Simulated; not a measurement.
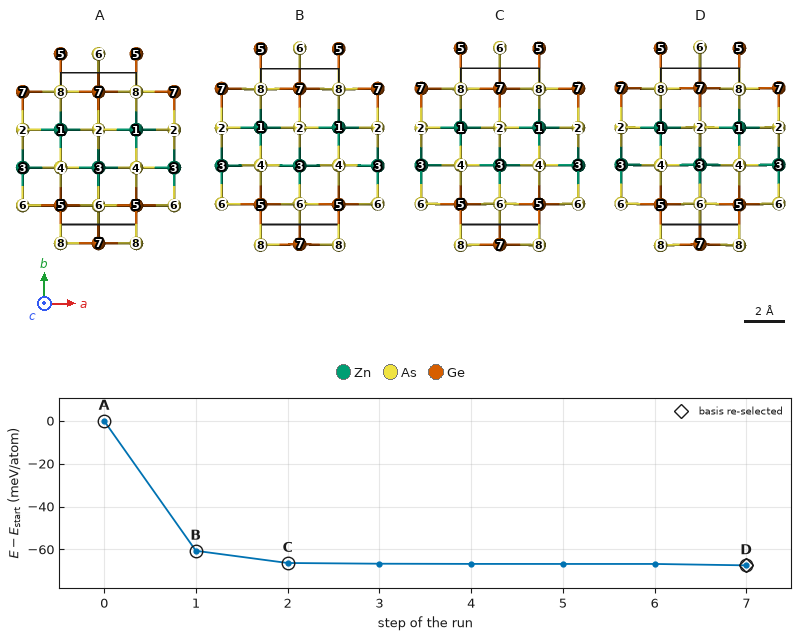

Frames of a relaxation of crystalline ZnGeAs₂ (a generated structure, set up in Pmn2_1), marked on the history of the run. Style: ball-and-stick. Shown: the cell of the calculation, along the c axis.

Theory: DFT, PBEsol, plane waves, PAW.

Input file:
```yaml
crystal:
  lattice:
    - [3.8677443039, 0.0, 0.0]
    - [0.0, 7.7354886077, 0.0]
    - [0.0, 0.0, 5.4698164503]
  atoms:
    - { symbol: Zn, position: [0.0, 0.625, 0.0] }
    - { symbol: As, position: [0.5, 0.625, 0.75] }
    - { symbol: Zn, position: [0.5, 0.375, 0.5] }
    - { symbol: As, position: [0.0, 0.375, 0.25] }
    - { symbol: Ge, position: [0.0, 0.125, 0.0] }
    - { symbol: As, position: [0.5, 0.125, 0.75] }
    - { symbol: Ge, position: [0.5, 0.875, 0.5] }
    - { symbol: As, position: [0.0, 0.875, 0.25] }
kpoints:
  mp_grid: { grid: [6, 4, 4] }
hamiltonian:
  xc: pbesol
scf:
  occupations: { method: fermi_dirac, width: 0.03 }
relax:
  f_tol: 0.01
  cell: {}
  max_steps: 120
```

Run as
```bash
dft run input.yaml --threads 4 --pin off --max-ram 4608MiB --backend cpu --events-out ev --progress --plain --runs-dir out
```

Q: What happens along the run?

A: The energy falls by 67.4 meV per atom in 6 accepted moves (7 points after the start). Largest force component: 0.75 eV/Å at the start, 0.0035 eV/Å at the end. The pressure goes from 8.02 to 0.01 GPa. The SCF was repeated once at an unchanged geometry on a basis and grid sized afresh for the cell, which shifted the energy by 0.7 meV per atom at most. The largest moves relative to the cell, 0.12 Å, are those of Zn1 and Zn3. Zn1 goes along [0 −1 −3]. Largest moves by element: Zn 0.12 Å, Ge 0.10 Å, As 0.07 Å. The volume changes by +10.3 %, with a 3.868 → 4.021 Å (+4.0 %), b 7.735 → 7.976 Å (+3.1 %), c 5.470 → 5.627 Å (+2.9 %). Some distances before and after: Ge5–As6 2.368 → 2.505 Å, Zn1–As8 2.369 → 2.497 Å, As6–Ge7 2.368 → 2.461 Å, As2–Zn3 2.368 → 2.432 Å. Among the angles between lasting bonds that change: As4–Zn1–As8 109.5° → 104.0°, As2–Ge7–As6 109.5° → 114.9°, Zn3–As4–Zn3 109.5° → 113.8°. The space group stays Pmn2_1 (No. 31). The run took 92 s on 4 threads of Arm Neoverse V1, with other jobs on the host, peak memory 0.75 GiB. Energy changes below include the shifts from bases selected anew. From step 0 to 1: Ge atoms move most (0.07 Å), volume +7.4 %, energy −60.6 meV per atom. From step 1 to 2: Zn atoms move most (0.03 Å), volume +2.4 %, energy −5.7 meV per atom. From step 2 to 7: Zn atoms move most (0.02 Å), volume +0.2 %, energy −1.1 meV per atom.

```json
{"step": "0", "E − E(0), meV/atom": "0.00", "largest force component, eV/Å": "0.7526", "pressure, GPa": "8.02", "volume, Å³/atom": "20.456", "note": ""}
{"step": "1", "E − E(0), meV/atom": "-60.62", "largest force component, eV/Å": "0.3003", "pressure, GPa": "1.76", "volume, Å³/atom": "21.977", "note": ""}
{"step": "2", "E − E(0), meV/atom": "-66.31", "largest force component, eV/Å": "0.0838", "pressure, GPa": "0.08", "volume, Å³/atom": "22.514", "note": ""}
{"step": "3", "E − E(0), meV/atom": "-66.65", "largest force component, eV/Å": "0.0407", "pressure, GPa": "0.04", "volume, Å³/atom": "22.546", "note": ""}
{"step": "4", "E − E(0), meV/atom": "-66.74", "largest force component, eV/Å": "0.0116", "pressure, GPa": "-0.04", "volume, Å³/atom": "22.565", "note": ""}
{"step": "5", "E − E(0), meV/atom": "-66.76", "largest force component, eV/Å": "0.0050", "pressure, GPa": "0.02", "volume, Å³/atom": "22.551", "note": ""}
{"step": "6", "E − E(0), meV/atom": "-66.76", "largest force component, eV/Å": "0.0032", "pressure, GPa": "0.00", "volume, Å³/atom": "22.557", "note": ""}
{"step": "7", "E − E(0), meV/atom": "-67.41", "largest force component, eV/Å": "0.0035", "pressure, GPa": "0.01", "volume, Å³/atom": "22.557", "note": "same geometry, new basis"}
```
